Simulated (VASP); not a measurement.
```
S Li
1.0
     2.76975    2.76975    0.00000
    -2.92084    2.92084    0.00000
     0.00000    0.00000    5.69059
S Li
2 4
Cartesian
  0.0000 0.0000 0.0000
  -0.0755 2.8453 2.8453
  1.3849 1.3849 1.4391
  -1.4604 1.4604 4.2844
  -1.4604 1.4604 1.4061
  1.3849 1.3849 4.2514
```

Space group Immm; started from the antifluorite prototype, which need not be the ambient phase; changed on purpose from its base cell (shear xy strain -5.3%).

These are results of DFT, r2SCAN, plane waves, PAW (VASP 6.6.1), not measurements.

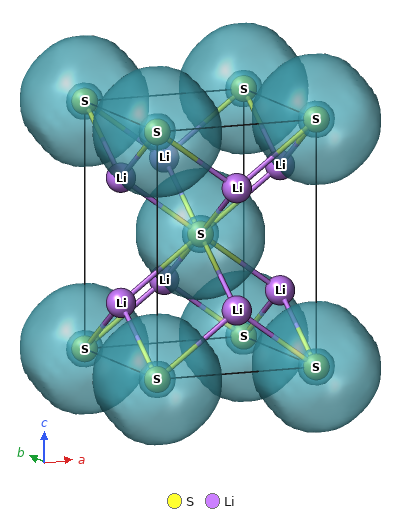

Li2S. Isosurface of the electron localisation function at 0.65 (cyan), seen slightly off an axis. Core shells and regions of very low density are left out. Sticks mark near contacts.

Where are the electrons localised?

Answer. The surface consists of two regions wrapped around S (the valence shell of each), counted in one cell of 6 atoms. Regions shared between cells count once. Along the contacts the grid gives the following. Li–S (2.43 Å): the ELF peaks at about 0.85 in the valence shell of S, 0.9 Å from its nucleus, and falls to about 0 next to Li: a largely ionic contact. Li–S (2.50 Å): the ELF peaks at about 0.85 in the valence shell of S, 0.9 Å from its nucleus, and falls to about 0 next to Li: an ionic contact with no shared pair.

Does the calculation make it a metal, or give it a gap?

Answer. It is gapped, with a Kohn–Sham gap of 3.7 eV on the k-point mesh, an upper bound to the gap of this method.

The r2SCAN single point behind this (3 atoms in its input) took 4.5 min of wall time on one MPI rank of Intel Xeon Platinum 8488C. Launch command: `mpirun -np 1 vasp_std`. The host was shared, so the time is rough.
